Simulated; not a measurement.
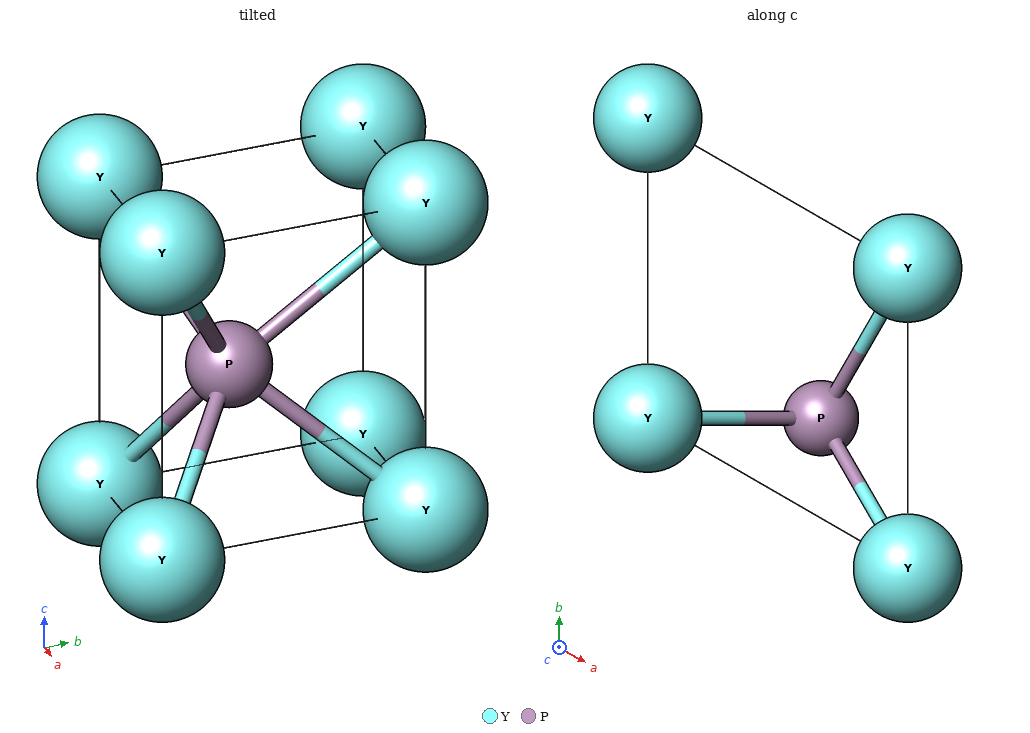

View slightly off an axis and along the c axis, drawn as a ball-and-stick model. Atoms at the boundary of the conventional unit cell (the box) are drawn once for each face, edge or corner they touch.

YP, tungsten carbide (WC) type, space group P-6m2 (No. 187), a = 3.908 Å, b = 3.908 Å, c = 3.561 Å, α = 90.00°, β = 90.00°, γ = 120.00°. It derives from a structure type filled with these elements by a generator (whether the compound takes this form wasn't checked). Earlier steps of the study, as a rule a relaxation of our own, may have changed the cell and positions, so they can lie some per cent off the listed ones. The program was used for an electronic-structure calculation on it.

This one geometry was computed with an electronic-structure code (DFT, plane waves, PAW) at four levels of theory: PBEsol, LDA, PBE with spin-orbit coupling and r2SCAN.

Which level gives the highest pressure at this volume, and what does that say about its equilibrium volume?

Answer. Highest: PBE with spin-orbit coupling (0.0 GPa) and r2SCAN (0.3 GPa), which points to the largest equilibrium volume. Lowest, with the smallest volume: LDA (-4.7 GPa). Levels within 0.5 GPa of each other can't be told apart.

How does the band gap change with the level of theory?

Answer. All levels give a metal.

Collect the results in a table.

Answer.
| level | cutoff (eV) | k-mesh of the run's cell | gap (eV) | pressure (GPa) |
| --- | --- | --- | --- | --- |
| PBEsol | 420 | 10×10×10 | metal | -2.8 |
| LDA | 420 | 10×10×10 | metal | -4.7 |
| PBE with spin-orbit coupling | 420 | 10×10×10 | metal | 0.0 |
| r2SCAN | 500 | 10×10×10 | metal | 0.3 |

Gaps are taken on the k-mesh, the band path or extra points of each run.

Wall times with 2 atoms in the input: LDA single point, 2.7 s; PBEsol single point, 2.8 s; r2SCAN single point, 7.6 s; PBE single point with spin-orbit coupling, 15 s. They ran on 2 threads of Arm Neoverse V2. Launch command: `dft run input.yaml --threads 2 --pin off --max-ram 2662MiB --backend cpu --events-out ev --progress --plain --runs-dir out`. Each time covers all that its run computed. The hosts were shared with other jobs. The program was a development build.
